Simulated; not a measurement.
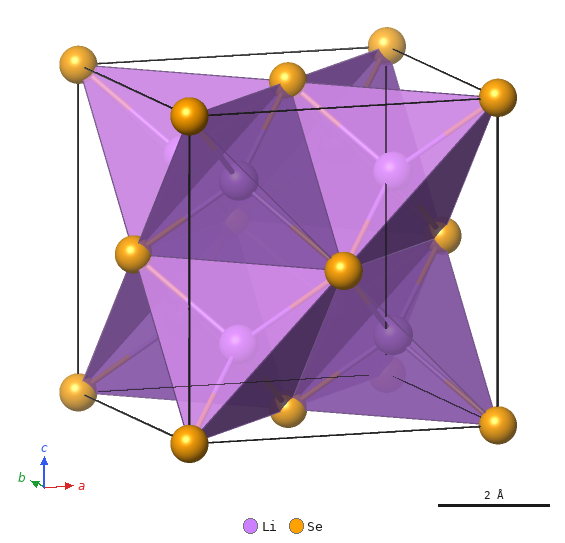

Structure drawing (polyhedral), viewed slightly off an axis. Thin lines show the drawn cell (a repeat of the simulation cell), with boundary atoms drawn in all their periodic places.

Li₂Se, a = 5.909 Å, b = 5.909 Å, c = 5.987 Å, α = 90.00°, β = 90.00°, γ = 90.00°. Strictly the space group is I4/mmm (No. 139, within 0.01 Å). It is a distorted form of a face-centred cubic structure, space group Fm-3m (No. 225) within 0.25 Å: antifluorite. Starting structure: a structure type filled with these elements by a generator (whether the compound takes this form wasn't checked). The cell was then strained or its atoms displaced on purpose. A calculation with the program used it as input.

This one geometry was computed with an electronic-structure code (DFT, plane waves, PAW) at three levels of theory: HSE06, r2SCAN and PBE. It was relaxed with r2SCAN and then strained.

**How does the band gap change with the level of theory?**

PBE: a gap of 2.92 eV, indirect; r2SCAN: a gap of 3.42 eV, indirect; HSE06: a gap of 3.76 eV, indirect.

**Collect the results in a table.**

| level | cutoff (eV) | k-mesh of the run's cell | gap (eV) | pressure (GPa) |
| --- | --- | --- | --- | --- |
| HSE06 | 420 | 6×6×6 | 3.76 | 0.6 |
| r2SCAN | 500 | 8×8×8 | 3.42 | 0.9 |
| PBE | 420 | 8×8×8 | 2.92 | 1.3 |

Gaps are taken on the k-mesh or band path of each run.

Wall time of the runs with 3 atoms in the input: PBE single point, 1.2 s; r2SCAN single point, 2.7 s; HSE06 single point, 39 s. They ran on 4 threads (processor not recorded). Each time covers all that its run computed. The program was a development build.
